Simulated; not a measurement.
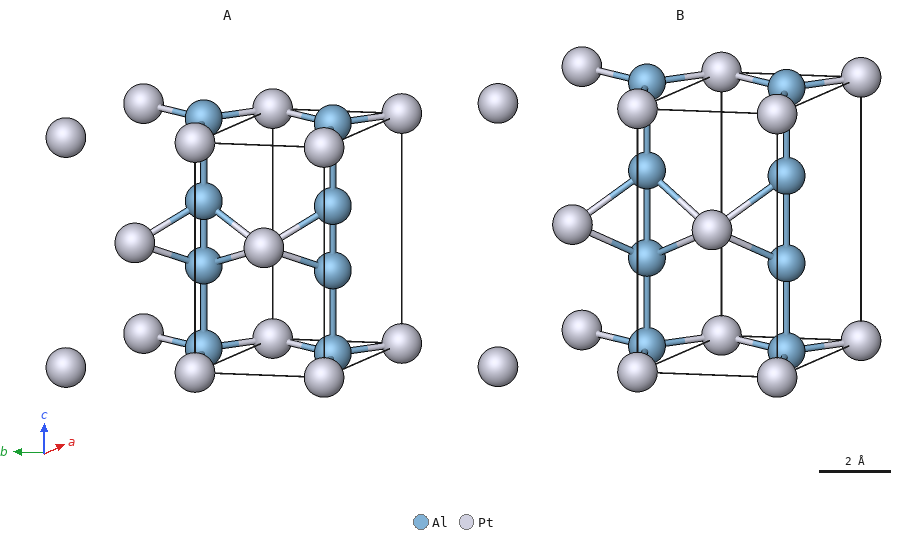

Two geometries of crystalline Al$_{3}$Pt$_{2}$ (a generated structure, set up in P-6m2) (coarse preliminary run), drawn at one scale. One is the start of a relaxation, the other its converged end. Style: ball-and-stick. Shown: the cell of the calculation, repeated 1 × 2 × 1 with one cell outlined, from a free direction.

The calculation used DFT PBE, scalar-relativistic, plane waves, PAW. Set-up: plane-wave cutoff 420 eV; k-point mesh 6 × 6 × 4; occupations gaussian; smearing width 0.1 eV; no spin polarisation; cell and atoms relaxed; force threshold 0.04 eV/Å; at most 70 steps.

Question: Which one is relaxed?

Answer: Structure B is the relaxed one. Over 5 accepted moves (7 points after the start) the energy falls by 976 meV per atom. Largest force component: 11 eV/Å at the start, 0.0025 eV/Å at the end. Pressure: 52.72 GPa at the start and −0.02 GPa at the end. The SCF was repeated twice at an unchanged geometry on a basis and grid sized afresh for the cell, which shifted the energy by 8.5 meV per atom at most. The largest moves relative to the cell, 0.20 Å, are those of Al atoms. Pt stays in place. Cell: a = b 3.673 → 3.971 Å (+8.1 %), c 6.873 → 7.873 Å (+14.5 %). Volume +33.9 %. Near-neighbour distances that change, for instance: Al–Al 1.926 → 2.614 Å, Al–Pt 2.329 → 2.639 Å, Al–Pt 2.121 → 2.293 Å, Al–Al 2.473 → 2.629 Å. Among the angles between lasting bonds that change: Al–Pt–Al 104.1° → 97.6°, Pt–Al–Pt 104.1° → 97.6°, Al–Al–Pt 65.6° → 60.3°. The space group stays P-6m2 (No. 187). Cost: 33 s on 1 thread of Arm Neoverse V2, on a shared host, peak memory 0.35 GiB.
